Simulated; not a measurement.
# ZrO2: response at fixed volumes

This session takes ZrO2 and sets out to find the volume at zero pressure and compute its response at set volumes.

Computed with an electronic-structure code (DFT PBEsol, scalar-relativistic, plane waves, PAW, unless a step's input says otherwise).

## 1. The starting structure

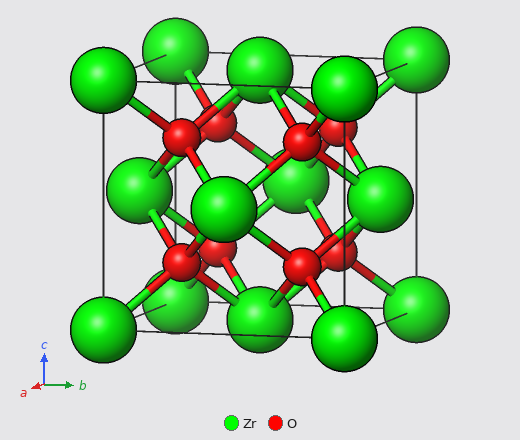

Start, viewed slightly off an axis; zirconium green, oxygen red. Atoms on the faces are drawn again on the opposite ones. The cell drawn here is the conventional one.

Coordinates:

```
Zr O
1.0
     0.00000    2.52140    2.52140
     2.52140    0.00000    2.52140
     2.52140    2.52140    0.00000
Zr O
1 2
Direct
  0.00000 0.00000 0.00000
  0.25000 0.25000 0.25000
  0.75000 0.75000 0.75000
```

This is a trial structure built by rule; it need not be a known or stable form of this composition.

The cell is the ideal cubic fluorite prototype; whether it is the stable structure of this composition wasn't checked.

## 2. Seeking zero pressure, try 1

input.yaml

```yaml
crystal:
  lattice:
    - [0.0, 2.5214040956, 2.5214040956]
    - [2.5214040956, 0.0, 2.5214040956]
    - [2.5214040956, 2.5214040956, 0.0]
  atoms:
    - { symbol: Zr, position: [0.0, 0.0, 0.0] }
    - { symbol: O, position: [0.25, 0.25, 0.25] }
    - { symbol: O, position: [0.75, 0.75, 0.75] }
basis:
  ecutwfc: 420
kpoints:
  mp_grid: { grid: [6, 6, 6] }
hamiltonian:
  xc: pbesol
scf:
  occupations: { method: gaussian, width: 0.05 }
output:
  forces: true
  stress: true
  eigenvalues: true
```

Command:

```bash
> dft run input.yaml --threads 1 --pin off --max-ram 1228MiB --backend cpu --events-out ev --progress --plain --runs-dir out
```

The log of the run, shortened:

```text
[...]
SCF converged after 6 iterations
Free energy (F): -5255.624250 eV
[...]
E sigma→0 (E₀):  -5255.624250 eV
Fermi energy:    14.156257 eV
[...]
--- Forces (eV/Å), atoms counted from 1 ---
  atom   1  Zr    -0.00000000    -0.00000000     0.00000000
  atom   2  O      0.00000000    -0.00000000     0.00000000
  atom   3  O      0.00000000     0.00000000     0.00000000
[...]
--- Stress (GPa, compression-positive) ---
        3.303043       0.000000       0.000000
        0.000000       3.303043      -0.000000
        0.000000       0.000000       3.303043
  P = ⅓ Tr σ = 3.3030 GPa (33.030 kbar)
--- Band table (eV; the first three rows and the last of 16) ---
  k-point 0: bands = ["-35.3434", "-13.2052", "-13.2052", "-13.2052", "-5.8026", "-3.0828", "7.0265", "7.0265", "7.0265", "11.9247", "11.9247", "11.9247", "15.8369", "15.8369", "19.0521", "22.2121"]
[...]
```

Run time: 1.6 s. Hardware: 1 thread of Arm Neoverse N1, shared host; peak memory 0.27 GiB.

## 3. Coarse point 2 of the search for the rest volume

Changes to input.yaml since step 2:

```diff
@@ -2,5 +2,5 @@
   lattice:
-    - [0.0, 2.5214040956, 2.5214040956]
-    - [2.5214040956, 0.0, 2.5214040956]
-    - [2.5214040956, 2.5214040956, 0.0]
+    - [0.0, 2.5443292111, 2.5443292111]
+    - [2.5443292111, 0.0, 2.5443292111]
+    - [2.5443292111, 2.5443292111, 0.0]
   atoms:
```

Command:

```bash
> dft run input.yaml --threads 1 --pin off --max-ram 1228MiB --backend cpu --events-out ev --progress --plain --runs-dir out
```

The log of the run, shortened:

```text
[...]
SCF converged after 6 iterations
Free energy (F): -5255.623189 eV
[...]
E sigma→0 (E₀):  -5255.623189 eV
Fermi energy:    13.672641 eV
[...]
--- Forces (eV/Å), atoms counted from 1 ---
  atom   1  Zr    -0.00000000     0.00000000     0.00000000
  atom   2  O      0.00000000    -0.00000000    -0.00000000
  atom   3  O      0.00000000     0.00000000    -0.00000000
[...]
--- Stress (GPa, compression-positive) ---
       -3.586963       0.000000       0.000000
        0.000000      -3.586963      -0.000000
       -0.000000      -0.000000      -3.586963
  P = ⅓ Tr σ = -3.5870 GPa (-35.870 kbar)
--- Band table (eV; the first three rows and the last of 16) ---
  k-point 0: bands = ["-35.9184", "-13.7760", "-13.7760", "-13.7760", "-6.1192", "-3.5011", "6.7391", "6.7391", "6.7391", "11.4853", "11.4853", "11.4853", "15.3175", "15.3175", "18.4028", "21.4319"]
[...]
```

It took 1.7 s on 1 thread of Arm Neoverse N1, shared host; peak memory 0.27 GiB.

## 4. Coarse point 3 of the search for the rest volume

Changes to input.yaml since step 3:

```diff
@@ -2,5 +2,5 @@
   lattice:
-    - [0.0, 2.5443292111, 2.5443292111]
-    - [2.5443292111, 0.0, 2.5443292111]
-    - [2.5443292111, 2.5443292111, 0.0]
+    - [0.0, 2.5320197525, 2.5320197525]
+    - [2.5320197525, 0.0, 2.5320197525]
+    - [2.5320197525, 2.5320197525, 0.0]
   atoms:
```

Command:

```bash
> dft run input.yaml --threads 1 --pin off --max-ram 1228MiB --backend cpu --events-out ev --progress --plain --runs-dir out
```

The log of the run, shortened:

```text
[...]
SCF converged after 6 iterations
Free energy (F): -5255.627996 eV
[...]
E sigma→0 (E₀):  -5255.627996 eV
Fermi energy:    13.930480 eV
[...]
--- Forces (eV/Å), atoms counted from 1 ---
  atom   1  Zr    -0.00000000     0.00000000     0.00000000
  atom   2  O      0.00000000     0.00000000     0.00000000
  atom   3  O     -0.00000000     0.00000000     0.00000000
[...]
--- Stress (GPa, compression-positive) ---
        0.005083       0.000000       0.000000
        0.000000       0.005083      -0.000000
        0.000000       0.000000       0.005083
  P = ⅓ Tr σ = 0.0051 GPa (0.051 kbar)
--- Band table (eV; the first three rows and the last of 16) ---
  k-point 0: bands = ["-35.6115", "-13.4714", "-13.4714", "-13.4714", "-5.9509", "-3.2783", "6.8923", "6.8923", "6.8923", "11.7202", "11.7202", "11.7202", "15.5947", "15.5947", "18.7492", "21.8475"]
[...]
```

Run time: 1.6 s. Hardware: 1 thread of Arm Neoverse N1, shared host; peak memory 0.27 GiB.

Symmetry fixes shape and atoms, so only the volume is sought, on a coarse mesh:

| try | volume (Å³/atom) | pressure (GPa) |
| --- | --- | --- |
| 1 | 10.687 | 3.30 |
| 2 | 10.981 | -3.59 |
| 3 | 10.822 | 0.01 |

## 5. Single point at 0.932 V0

input.yaml

```yaml
crystal:
  lattice:
    - [0.0, 2.4733, 2.4733]
    - [2.4733, 0.0, 2.4733]
    - [2.4733, 2.4733, 0.0]
  atoms:
    - { symbol: Zr, position: [0.0, 0.0, 0.0] }
    - { symbol: O, position: [0.25, 0.25, 0.25] }
    - { symbol: O, position: [0.75, 0.75, 0.75] }
basis:
  ecutwfc: 420
kpoints:
  mp_grid: { grid: [8, 8, 8] }
hamiltonian:
  xc: pbesol
scf:
  occupations: { method: gaussian, width: 0.02 }
output:
  forces: true
  stress: true
  eigenvalues: true
```

Command:

```bash
> dft run input.yaml --threads 1 --pin off --max-ram 1228MiB --backend cpu --events-out ev --progress --plain --runs-dir out
```

The log of the run, shortened:

```text
Warning: RAYON_NUM_THREADS=1 ignored (pool sized by the plan → 1); use --threads N
[...]
Pseudopotentials: kind: paw
Pseudopotential: Zr, paw, valence charge 12, recommended cutoff 420 eV (normal), Zr.paw
Pseudopotential: O, paw, valence charge 6, recommended cutoff 420 eV (normal), O.paw
Functional definition: PBEsol
[...]
Crystal: 3 atoms, lattice volume = 30.259 Å³
Basis set: ecut = 420 eV, 609 PW (Γ), exchange–correlation on 48×48×48 points (8 copies of the dense FFT grid, shifted against one another)
Bands: 16, of which v1, the nominal top of the filled ones, is band 12 counted from 1 (11 counted from 0)
Symmetry: 48 space group operations
Space group: Fm-3m (ITA 225), of the structure as read, at distance tolerance 3.1e-5 Å
k-points: 29 of 512
[...]
SCF iter   1: F=—  HF=-5255.511362 eV  |F-HF|=—  |Δ(HF+E_count)|=         —  Δρ=1.70e-2  dr2=6.67e-2  ethr=1.77e-3  ⟨swp⟩=6.1  Hψ=2299  notcnv=0
[...]
SCF iter   6: F=-5255.493605 eV  HF=-5255.493605 eV  |F-HF|=6.39e-9  |Δ(HF+E_count)|=   1.92e-7  Δρ=9.59e-6  dr2=1.52e-8  ethr=4.17e-10  ⟨swp⟩=5.6  Hψ=2169  notcnv=0
[...]
SCF converged after 6 iterations
Free energy (F): -5255.493605 eV
[...]
E sigma→0 (E₀):  -5255.493605 eV
Fermi energy:    15.219224 eV
[...]
--- Forces (eV/Å), atoms counted from 1 ---
  atom   1  Zr    -0.00000000     0.00000000     0.00000000
  atom   2  O      0.00000000     0.00000000     0.00000000
  atom   3  O      0.00000000     0.00000000    -0.00000000
[...]
--- Stress (GPa, compression-positive) ---
       20.797722       0.000000       0.000000
        0.000000      20.797722       0.000000
        0.000000      -0.000000      20.797722
  P = ⅓ Tr σ = 20.7977 GPa (207.977 kbar)
--- Band table (eV; the first three rows and the last of 29) ---
  k-point 0: bands = ["-34.0912", "-11.9579", "-11.9579", "-11.9579", "-5.0938", "-2.1580", "7.6598", "7.6598", "7.6598", "12.8918", "12.8918", "12.8918", "16.9734", "16.9734", "20.4737", "23.9370"]
[...]
```

It took 2 s on 1 thread of Arm Neoverse N1, shared host; peak memory 0.28 GiB.

## 6. Changing settings: mp_grid.grid [3, 3, 3], mp_grid.shift [0.5, 0.5, 0.5], scf.algorithm direct_min

Changes to input.yaml since step 5:

```diff
@@ -12,3 +12,3 @@
 kpoints:
-  mp_grid: { grid: [8, 8, 8] }
+  mp_grid: { grid: [3, 3, 3], shift: [0.5, 0.5, 0.5] }
 hamiltonian:
@@ -17,5 +17,6 @@
   occupations: { method: gaussian, width: 0.02 }
+  algorithm: direct_min
 output:
   forces: true
+  eigenvalues: true
   stress: true
-  eigenvalues: true
```

Command:

```bash
> dft run input.yaml --threads 1 --pin off --max-ram 1228MiB --backend cpu --events-out ev --progress --plain --runs-dir out
```

The log of the run, shortened:

```text
Warning: crystal.symmetry: narrowed to the stabiliser of the k-point mesh — unitary ops 48 → 12; excluded 36 operations that carry a point of the 3×3×3 mesh (shift [0.5, 0.5, 0.5]) off the mesh (the run samples exactly the mesh kpoints.mp_grid names, as under crystal.symmetry.detect: [...]
Warning: RAYON_NUM_THREADS=1 ignored (pool sized by the plan → 1); use --threads N
[...]
Pseudopotentials: kind: paw
Pseudopotential: Zr, paw, valence charge 12, recommended cutoff 420 eV (normal), Zr.paw
Pseudopotential: O, paw, valence charge 6, recommended cutoff 420 eV (normal), O.paw
Functional definition: PBEsol
[...]
Crystal: 3 atoms, lattice volume = 30.259 Å³
Basis set: ecut = 420 eV, 609 PW (Γ), exchange–correlation on 48×48×48 points (8 copies of the dense FFT grid, shifted against one another)
Bands: 16, of which v1, the nominal top of the filled ones, is band 12 counted from 1 (11 counted from 0)
Symmetry: 12 space group operations
k-points: 6 of 27
[...]
SCF iter   5: F=-5255.499329 eV  HF=-5255.499329 eV  |F-HF|=6.66e-9  |Δ(HF+E_count)|=   3.87e-7  Δρ=6.62e-6  dr2=8.11e-9  ethr=3.35e-9  ⟨swp⟩=2.8  Hψ=177  notcnv=0  defer=1
[...]
SCF converged after 5 iterations
Stability not checked: this state was not tested for a lower state beside it, because a direct minimisation reached the state, and no test of it is asked (direct_minimisation; see scf.lower_state_search)
Free energy (F): -5255.499329 eV
[...]
E sigma→0 (E₀):  -5255.499329 eV
Fermi energy:    15.166173 eV
[...]
--- Forces (eV/Å), atoms counted from 1 ---
  atom   1  Zr    -0.00000000     0.00000000    -0.00000000
  atom   2  O     -0.00186229    -0.00186229    -0.00186229
  atom   3  O      0.00186229     0.00186229     0.00186229
[...]
--- Stress (GPa, compression-positive) ---
       20.759153      -0.249041      -0.249041
       -0.249041      20.759153      -0.249041
       -0.249041      -0.249041      20.759153
  P = ⅓ Tr σ = 20.7592 GPa (207.592 kbar)
--- Band table (eV; the first three rows and the last of 6) ---
  k-point 0: bands = ["-34.0698", "-12.2493", "-11.9811", "-11.9811", "-4.6220", "-2.4745", "7.9475", "7.9475", "8.4983", "12.2677", "12.3839", "12.3839", "17.5176", "17.5176", "21.0796", "23.0965"]
[...]
```

It took 1.9 s on 1 thread of Arm Neoverse N1, shared host; peak memory 0.25 GiB.

| run | ending | energy change | pressure (GPa) | gap (eV) | force (eV/Å) | cycles | time |
| --- | --- | --- | --- | --- | --- | --- | --- |
| step 5 | converged | 0 | 20.8 | 3.51 | 0.00 | 6 | 2 s |
| variant | converged | -1.9 meV/atom | 20.8 | 4.70 | 0.00 | 5 | 1.9 s |

Changing the k-point mesh and solver moves the energy by -1.9 meV/atom, and the gap on the mesh goes from 3.51 to 4.70 eV. Sampling errors of the energy have no fixed sign. Mixing and thresholds change the path, not the converged energy, so the shift is the mesh's. A gap read on a mesh depends on which points the mesh holds, and a coarse mesh shifts the density too.

(Part 1 of 2 ends here.)
